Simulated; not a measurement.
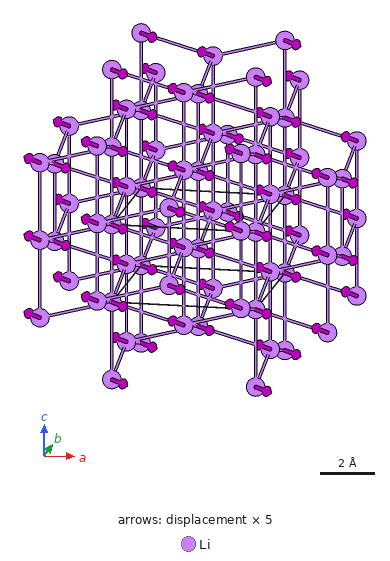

This is a relaxation of solid Li (a generated structure, set up in I4_1/amd). The starting structure is drawn; purple arrows show the displacements (the part carried along by the change of the cell is left out), magnified 5 times.

Style: ball-and-stick. Shown: the conventional cell (2 times the calculation's cell), repeated 1 × 1 × 2 with one cell outlined, slightly off an axis. Lengths and directions refer to the drawn axes.

Phase: beta-Sn type.

Theory: DFT, r2SCAN, plane waves (500 eV) with PAW, scalar-relativistic. (plane-wave cutoff 500 eV; k-point mesh 12 × 12 × 8; occupations fermi dirac; smearing width 0.1 eV; no spin polarisation; cell and atoms relaxed; force threshold 0.01 eV/Å; at most 60 steps)

Question: What happened in the run?

Answer: The largest moves relative to the cell, 0.22 Å, are those of Li atoms. The volume changes by −7.4 %, with a = b 5.498 → 5.913 Å (+7.5 %), c 3.002 → 3.105 Å (+3.4 %), α 90.0° → 105.0°, β 90.0° → 105.0°, γ 90.0° → 54.0°. Near-neighbour distances that change, for instance: Li–Li 4.168 → 3.099 Å, Li–Li 3.554 → 3.099 Å, Li–Li 2.850 → 3.092 Å, Li–Li 3.002 → 3.105 Å. Bond angles that change, for instance: Li–Li–Li 94.0° → 146.4°, Li–Li–Li 94.0° → 60.2°, Li–Li–Li 94.0° → 109.3°. The space group (tolerance 0.01 Å) goes from I4_1/amd (No. 141) to C2/c (No. 15). Over 20 accepted moves (24 points after the start) the energy falls by 78.9 meV per atom. Largest force component: 0.00018 eV/Å at the start, 0.00064 eV/Å at the end. Pressure: −0.79 GPa at the start and 0.00 GPa at the end. The line search rejected the trial steps at points 4, 18 of the run, counted from 0. The SCF was repeated twice at an unchanged geometry on a basis and grid sized afresh for the cell, which shifted the energy by 1.4 meV per atom at most. Cost: 5.7 min on 1 thread of Intel(R) Xeon(R) Platinum 8259CL CPU @ 2.50GHz (Skylake/Cascade Lake), on a shared host, peak memory 0.66 GiB.
